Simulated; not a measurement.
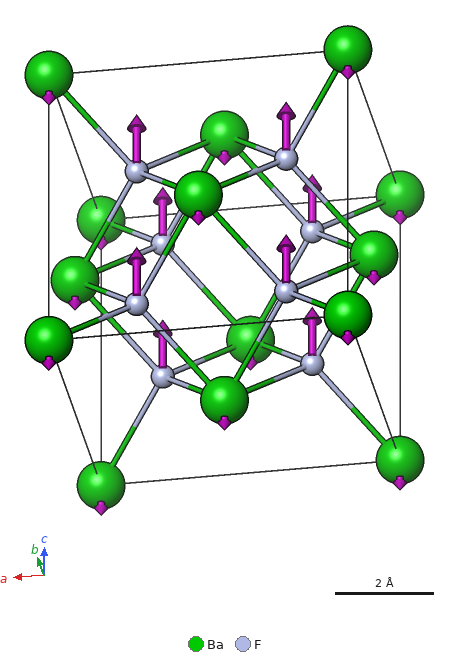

Lattice vibrations of a crystal of BaF2 (a generated structure), space group Fm-3m (No. 225), at the zone centre. The optical levels lie at 164 (×3), 230 (×3) cm⁻¹. One mode is drawn. The purple arrows are the displacements of the atoms (eigenvector over the root of the mass), of arbitrary overall length and sign. Style: ball-and-stick. Shown: the conventional cell (4 times the calculation's cell), from a free direction. Lengths and directions refer to the drawn axes.

These are results of an electronic-structure code, DFT PBE, scalar-relativistic, plane waves, PAW, not measurements. Set-up: plane-wave cutoff 420 eV; k-point mesh 6 × 6 × 6; occupations fixed; no spin polarisation.

Frequencies are those without the non-analytic (LO–TO) term.

**Which of these frequencies is the drawn mode's?**

The level at 164 cm⁻¹. This is the T₁u mode (triply degenerate; one member of the set is drawn), the lowest optical level, infrared-active by symmetry. The F sublattice moves against the Ba sublattice, along c; the kinetic energy is shared as F 78 %, Ba 22 %. Its infrared intensity is 16 (D/Å)²/amu for the set. The value is the transverse one; the longitudinal partner lies at 323 cm⁻¹.

Run time: the PBE phonon run behind this took 47 s (wall time) on one thread of Intel Xeon Platinum 8223CL (Skylake/Cascade Lake), with a peak memory of 0.56 GiB. The command was `dft run input.yaml --threads 1 --pin off --max-ram 2560MiB --backend cpu --events-out ev --progress --plain --runs-dir out`. The host was shared, and the program was a development build.
